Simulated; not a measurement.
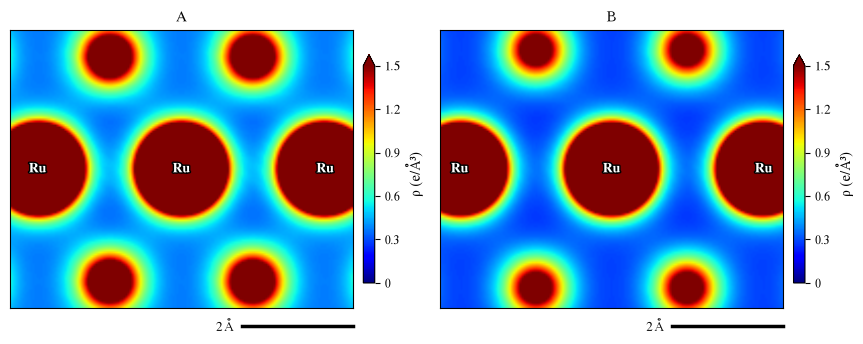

Ru. The valence electron density of two cells that differ in size, on the (101̄) plane of each (indices in the axes of the calculation cell), at one length scale and on one colour scale; one has 11.9 and the other 14.0 Å³ an atom.

The calculation used an electronic-structure code, DFT, r2SCAN, plane waves (500 eV) with PAW, scalar-relativistic.

Core electrons are frozen (PAW), and the valence fields are smoothed inside the atomic spheres.

The larger cell:

```
CELL_PARAMETERS angstrom
-1.84400 1.51196 1.34968
1.51196 -1.84400 1.34968
3.33964 3.33964 -1.95782
ATOMIC_POSITIONS crystal
Ru 0.95845 0.04155 0.00000
Ru 0.79155 0.20845 0.50000
```

The smaller cell: a = 2.592 Å, b = 2.592 Å, c = 4.836 Å, α = 105.53°, β = 105.53°, γ = 120.00°.

Which panel shows the smaller cell, and what does the compression change?

Answer. Panel A is the smaller cell, by 15 % in volume. From the larger cell to the smaller, one Ru–Ru contact goes from 2.74 to 2.59 Å, and the density at its midpoint from 0.36 to 0.47 e/Å³; the pressure goes from −12 to 58 GPa.

Cost: of two timed runs behind this (r2SCAN equation of state; inputs of 2 atoms), the shorter took 92 s of wall time and the longer 1.8 min, on 2 threads of Arm Neoverse V1. The hosts were shared, so the times are rough. The program was a development build.
